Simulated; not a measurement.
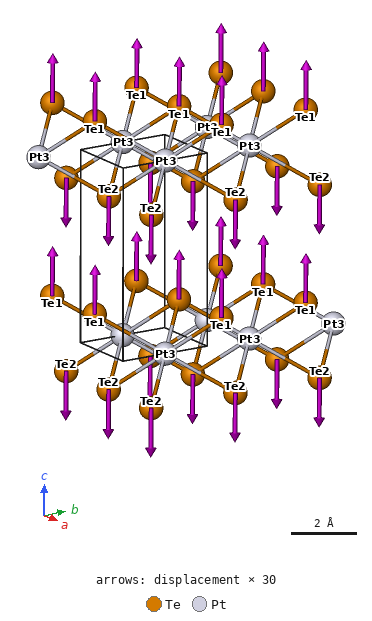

This is a relaxation of a crystal of Te2Pt (a generated structure, set up in C2/m). The starting structure is drawn; purple arrows show the displacements (the part carried along by the change of the cell is left out), 30 times their true length.

A ball-and-stick model of the cell of the calculation, reduced to other axes, repeated 1 × 2 × 1 with one cell outlined, seen slightly off an axis. Lengths and directions refer to the drawn axes.

Theory: DFT PBE, scalar-relativistic, plane waves, PAW.

Input file:
```yaml
crystal:
  lattice:
    - [3.4765614519, -2.0107567528, 0.1574670327]
    - [3.4765614519, 2.0107567528, 0.1574670327]
    - [-0.2531049973, 0.0, 6.0872605834]
  atoms:
    - { symbol: Te, position: [0.8327258429, 0.8327258429, 0.2232712738] }
    - { symbol: Te, position: [0.1672741571, 0.1672741571, 0.7767287262] }
    - { symbol: Pt, position: [0.5, 0.5, 0.0] }
basis:
  ecutwfc: 420
kpoints:
  mp_grid: { grid: [10, 10, 6] }
hamiltonian:
  xc: pbe
scf:
  occupations: { method: gaussian, width: 0.01 }
output:
  forces: true
  stress: true
  eigenvalues: true
relax:
  adjacent_minimum: "off"
  f_tol: 0.01
  max_steps: 30
  cell: { stress_tol: 0.1, fix: [volume] }
```

Command:
```bash
dft run input.yaml --threads 1 --pin off --max-ram 2560MiB --backend cpu --events-out ev --progress --plain --runs-dir out
```

Atoms of which element are displaced furthest, and by how much?

Tellurium: up to 0.053 Å, against 0.000 Å for platinum.

What happened in the run?

The largest moves relative to the cell, 0.053 Å, are those of Te1 and Te2. Te1 goes along +c. Pt stays in place. The drawn cell changes at constant volume: a 4.019 → 4.087 Å (+1.7 %), b 4.022 → 4.087 Å (+1.6 %), c 6.093 → 5.895 Å (−3.2 %). Near-neighbour distances that change, for instance: Te1–Pt3 2.690 → 2.727 Å. The space group stays C2/m (No. 12). After 3 accepted moves (5 points after the start) the energy has fallen by 29.1 meV per cell of the calculation. The largest force component goes from 0.4 to 0.0013 eV/Å. The pressure goes from 2.06 to −1.24 GPa. The line search rejected the trial step at point 1 of the run, counted from 0. The SCF was repeated once at an unchanged geometry on a basis and grid sized afresh for the cell, which shifted the energy by less than 0.05 meV per cell of the calculation at most. Cost: 69 s on 1 thread of Intel(R) Xeon(R) 6975P-C (Granite Rapids), with other jobs on the host, peak memory 0.66 GiB.

Limits of the set-up: without a dispersion correction the spacing of layers or molecules that only dispersion holds together is unreliable.
